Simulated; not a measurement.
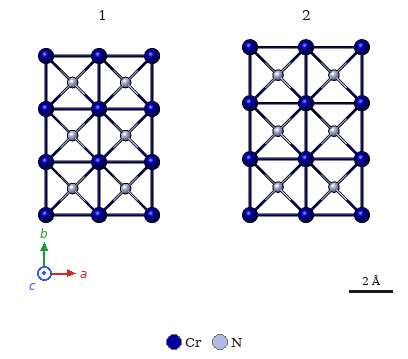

Two geometries of a crystal of CrN (built on the caesium chloride_221 type) (coarse preliminary run), drawn at one scale. One is the start of a relaxation, the other its converged end. Style: ball-and-stick. Shown: the cell of the calculation, repeated 2 × 3 × 1 with one cell outlined, along the c axis.

These are results of an electronic-structure code, DFT PBE, scalar-relativistic, plane waves, PAW, not measurements. Settings: plane-wave cutoff 420 eV; k-point mesh 6 × 6 × 6; occupations gaussian; smearing width 0.1 eV; collinear spin; cell and atoms relaxed; force threshold 0.04 eV/Å; at most 70 steps.

> Which geometry has the lower energy?

Structure 1 is the relaxed one. Case: caesium chloride type (Pm-3m, No. 221). Over 3 accepted moves (4 points after the start) the energy falls by 180 meV per atom. All forces vanish by symmetry, so only the cell relaxes. The pressure goes from −35.75 to −0.37 GPa. The SCF was repeated once at an unchanged geometry on a basis and grid sized afresh for the cell, which shifted the energy by 2.5 meV per atom at most. The atoms keep their places relative to the cell (all moves are under 0.005 Å). The drawn cell changes as follows: a = b = c 2.653 → 2.514 Å (−5.2 %); the volume changes by −14.8 %. Near-neighbour distances that change, for instance: Cr–Cr 2.653 → 2.514 Å, Cr–N 2.297 → 2.177 Å. The space group stays Pm-3m (No. 221). Cost: 5.2 s on 1 thread of Intel(R) Xeon(R) Platinum 8375C CPU @ 2.90GHz (Ice Lake) (shared host), peak memory 0.31 GiB.

Limits of the set-up: the k-point mesh may be coarse for a cell with partly filled bands.
